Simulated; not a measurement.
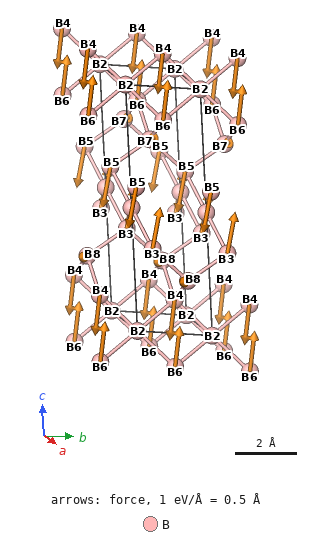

Starting geometry of solid B (a generated structure, set up in C2/c) (coarse preliminary run) with the computed forces as orange arrows. The picture is a ball-and-stick view of the cell of the calculation, seen slightly off an axis.

These are results of an electronic-structure code, DFT PBE, scalar-relativistic, plane waves, PAW, not measurements. Settings: plane-wave cutoff 420 eV; k-point mesh 6 × 6 × 2; occupations gaussian; smearing width 0.1 eV; no spin polarisation; cell and atoms relaxed; force threshold 0.04 eV/Å; at most 70 steps.

Question: What follows when this structure is relaxed?

Answer: It isn't relaxed: the largest force vector, on B atoms, is 2.86 eV/Å. The final displacements follow the starting forces only in part (cosine between the two patterns 0.37). The energy falls by 3.882 eV per cell of the calculation in 8 accepted moves (10 points after the start). The largest force component goes from 2.9 to 0.0023 eV/Å. The pressure goes from 34.28 to 0.06 GPa. At 2 points the geometry stayed and the basis and grid were re-selected for the new cell (energy shift of 81.5 meV per cell of the calculation at most each time). The largest moves relative to the cell, 0.37 Å, are those of B atoms. The drawn cell changes as follows: a = b 2.614 → 2.857 Å (+9.3 %), c 8.235 → 7.943 Å (−3.5 %), α 98.5° → 90.0°, β 98.5° → 90.0°, γ 87.9° → 90.1°; the volume changes by +17.8 %. Among the contacts that change: B–B 2.230 → 1.735 Å, B–B 1.615 → 1.814 Å, B–B 1.669 → 1.814 Å, B–B 1.736 → 1.671 Å. Bond angles that change, for instance: B–B–B 128.7° → 108.6°, B–B–B 99.1° → 117.5°, B–B–B 80.9° → 62.5°. The space group (tolerance 0.01 Å) goes from C2/c (No. 15) to P4_2/mmc (No. 131).

Limits of the set-up: the k-point mesh may be coarse for a cell with partly filled bands.

Run time: the PBE cell relaxation behind this (8 atoms in its input) took 22 s (wall time) on one thread of Arm Neoverse V1, with a peak memory of 0.31 GiB. Launch command: `dft run input.yaml --threads 1 --pin off --max-ram 2560MiB --backend cpu --events-out ev --progress --plain --runs-dir out`. The host was shared with other jobs. The program was a development build.
